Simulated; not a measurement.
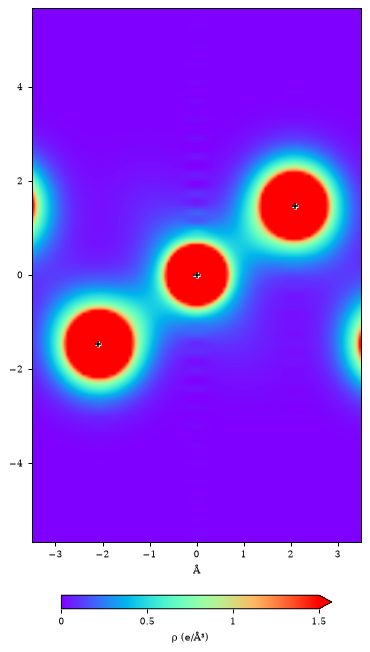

The valence pseudo-density on a plane through atoms (crosses mark nuclei in the plane).

Computed with DFT, r2SCAN, plane waves, PAW.

Candidates:
A. GeSe2 (slab), a = 3.61 Å, b = 3.71 Å, c = 29.61 Å, α = 90.00°, β = 90.00°, γ = 119.04°. Started from the 1T monolayer prototype, which need not be the ambient phase; changed on purpose from its base cell (uniaxial y strain +4.0%).
B. InSe (slab), a = 4.04 Å, b = 4.01 Å, c = 33.77 Å, α = 90.00°, β = 90.00°, γ = 120.25°. Started from the GaSe-type monolayer prototype, which need not be the ambient phase; changed on purpose from its base cell (uniaxial y strain -1.0%).

> Which system is this?

Candidate A: GeSe2 on the (110) plane of the calculation cell, a cut from vacuum to vacuum, which holds Ge and Se. Ge–Se (2.56 Å): ρ at the midpoint is about 0.47 e/Å³.

Time and hardware: of two timed runs behind this (r2SCAN single point; inputs of 3 to 4 atoms), the shorter needed 21 s of wall time and the longer 46 s, on 4 threads of Arm Neoverse V2. The hosts were shared, so the times are rough. The program was a development build.
